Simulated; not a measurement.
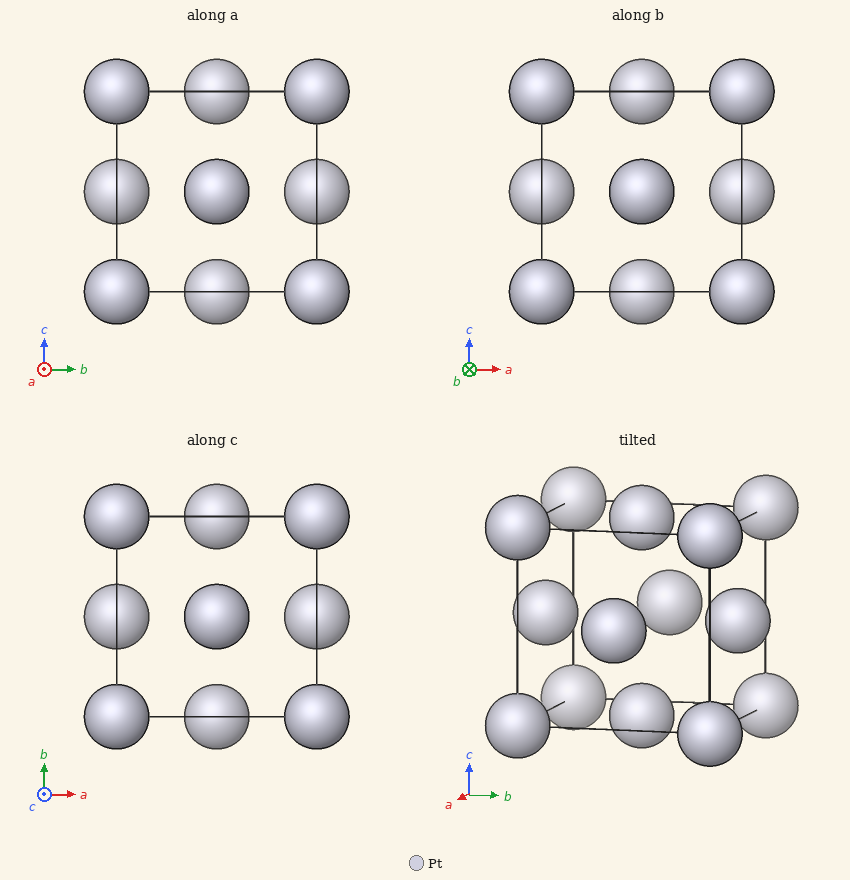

The figure gives a spheres-only picture of the atoms, viewed along the a axis, along the b axis, along the c axis and slightly off an axis. Thin lines show the conventional unit cell, with boundary atoms drawn in all their periodic places.

Lattice parameters: a = 3.9156 Å, b = 3.9156 Å, c = 3.9156 Å, α = 90.000°, β = 90.000°, γ = 90.000°.

### Set out the cell and atoms as a CIF in P1 with every atom of the cell.

```cif
data_structure
_symmetry_space_group_name_H-M 'P 1'
_symmetry_Int_Tables_number 1
_cell_length_a 3.9156
_cell_length_b 3.9156
_cell_length_c 3.9156
_cell_angle_alpha 90.000
_cell_angle_beta 90.000
_cell_angle_gamma 90.000
_cell_volume 60.03
loop_
_atom_site_label
_atom_site_type_symbol
_atom_site_fract_x
_atom_site_fract_y
_atom_site_fract_z
_atom_site_occupancy
Pt1 Pt 0.0000 0.0000 0.0000 1
Pt2 Pt 0.0000 0.5000 0.5000 1
Pt3 Pt 0.5000 0.0000 0.5000 1
Pt4 Pt 0.5000 0.5000 0.0000 1
```

Its origin is the standard structure of this element. The cell was then set to another volume. It went into a calculation with the program.

Timing: the PBEsol single point behind this needed 0.7 s of wall time on 4 threads (processor not recorded). The program was a development build.
